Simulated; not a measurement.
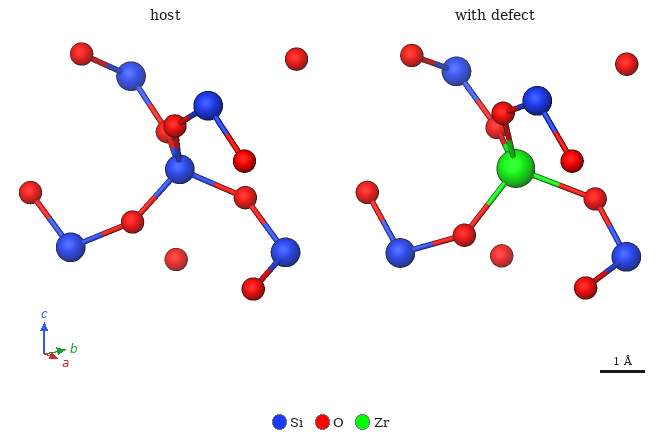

Left: perfect SiO2. Right: the same region with one point defect, after relaxing the atoms in a supercell of 72 sites. A ball-and-stick model of the atoms within 3.8 Å of one point, seen slightly off an axis.

Computed with DFT, PBEsol, PAW, plane waves. (plane-wave cutoff 420 eV; k-point mesh 1 × 1 × 1; mesh shifted by (0.25, 0.25, 0.25); no spin polarisation) Fermi-Dirac smearing of 0.01 eV. The axes drawn are those of the host's conventional cell.

Which defect is it?

Answer. A silicon atom is replaced by zirconium.

The charge state of the cell is 0.

What does the relaxation do around it?

Answer. In the host the Si atom has 4 O at 1.62 to 1.63 Å; the Zr atom ends with 4 O at 1.93 to 1.94 Å. Of the host's atoms, an oxygen atom moves furthest from its site, by 0.46 Å. The Zr atom itself moves about 0.21 Å from where it was put, the exact value depending on how a shift of the host is counted.

The PBEsol relaxation behind this (72 atoms in its input) took 7 s (wall time) on one NVIDIA GB300 GPU, with 8 threads of Arm Neoverse V2. The machine was shared, and the program was a development build.
